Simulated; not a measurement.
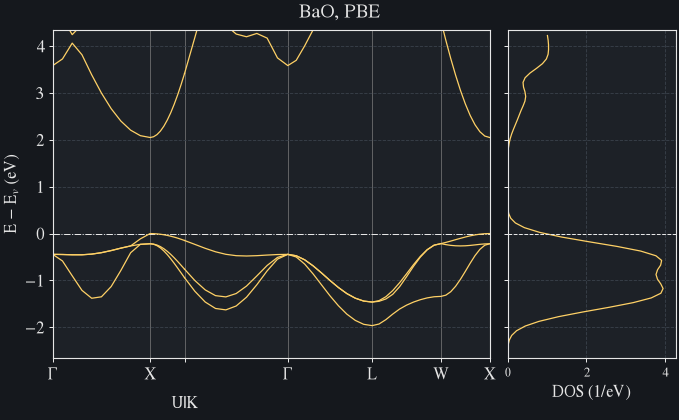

Band structure and density of states. Energies are counted from the top of the valence band. The DOS curve is built from the levels of the k mesh with Gaussians 0.55 eV wide, which also blur the band edges; ripples of that width can come from the mesh.

### Which Bravais lattice do the labels of the path belong to?

A face-centred cubic lattice: the path Γ–X–U|K–Γ–L–W–X runs through the special points of its Brillouin zone.

Structure: rocksalt BaO, space group Fm-3m (No. 225), 2 atoms in the primitive cell, relaxed with r2SCAN; cubic a = 5.544 Å.

Computed with an electronic-structure code: PBE, built-in PAW set, no spin polarisation, no spin-orbit coupling, 8×8×8 k mesh, 420 eV cutoff.

### What does the band structure say about the gap?

The bands leave a gap. The gap along this path is 2.05 eV and direct: both edges lie at X.

Spin-orbit coupling is left out, which matters for Ba. LDA, GGA and most meta-GGA functionals understate gaps.

Time and hardware: the PBE band structure behind this (2 atoms in its input) needed 1.2 s of wall time on 2 threads of Arm Neoverse V1, with a peak memory of 0.3 GiB. The host was shared with other jobs. The program was a development build.
